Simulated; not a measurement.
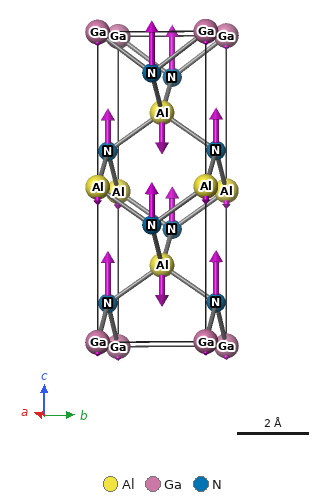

Phonons of crystalline Al3GaN4 (a generated structure), space group P-4m2 (No. 115), at the zone centre. The optical levels lie at 181 (×2), 235 (×2), 271, 308 (×2), 341, 506, 557 (×2), 611, 632 (×2), 636 (×2), 649 (×2), 683, 765, 797 cm⁻¹. One mode is drawn. Displacements are drawn as purple arrows; their common scale and sign are arbitrary. The picture is a ball-and-stick view of the cell of the calculation, seen from a free direction.

All numbers below come from an electronic-structure code, DFT PBE, scalar-relativistic, plane waves, PAW. Settings: plane-wave cutoff 420 eV; k-point mesh 8 × 8 × 4; occupations fixed; no spin polarisation.

Frequencies are those without the non-analytic (LO–TO) term.

> Which of these frequencies is the drawn mode's?

The level at 611 cm⁻¹. This is the B₂ mode, optical level 8 of 14, counted from below, infrared- and Raman-active by symmetry. All motion is along c; the kinetic energy is shared as N 61 %, Al 38 %, Ga 1 %. Its infrared intensity is 58 (D/Å)²/amu.

Run time: the PBE phonon run behind this took 1.9 min (wall time) on 4 threads of AMD EPYC 9R45 (Zen 5), with a peak memory of 1.7 GiB. The command was `dft run input.yaml --threads 4 --pin off --max-ram 8192MiB --backend cpu --events-out ev --progress --plain --runs-dir out`. The host was shared with other jobs. The program was a development build.
